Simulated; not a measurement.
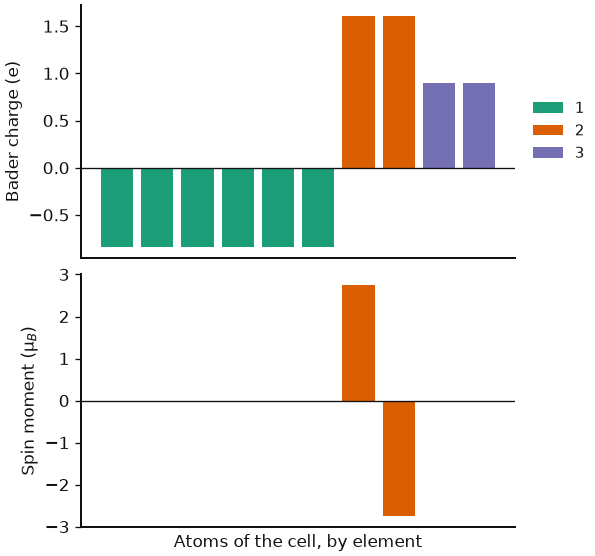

Bader charges of the atoms (positive: electrons lost), with their spin moments below.

System: KVF3, space group Pm-3m (No. 221), 10 atoms in the cell.

Computed with an electronic-structure code: DFT with r2SCAN, PAW plane waves, spin-polarised, 5×5×5 k mesh, 500 eV cutoff, Fermi-Dirac smearing of 0.1 eV.

Which number is which element?

1 is F; 2 is V; 3 is K. The Bader charges are V +1.61 e, K +0.90 e and F −0.84 e.

The structure was built from a prototype or by substitution, so it need not be a known phase.

Run time: the run behind this (10 atoms in its input) took 70 s (wall time) on 2 threads of Arm Neoverse V1, with a peak memory of 1.2 GiB. The host was shared, so the time is rough. The program was a development build.
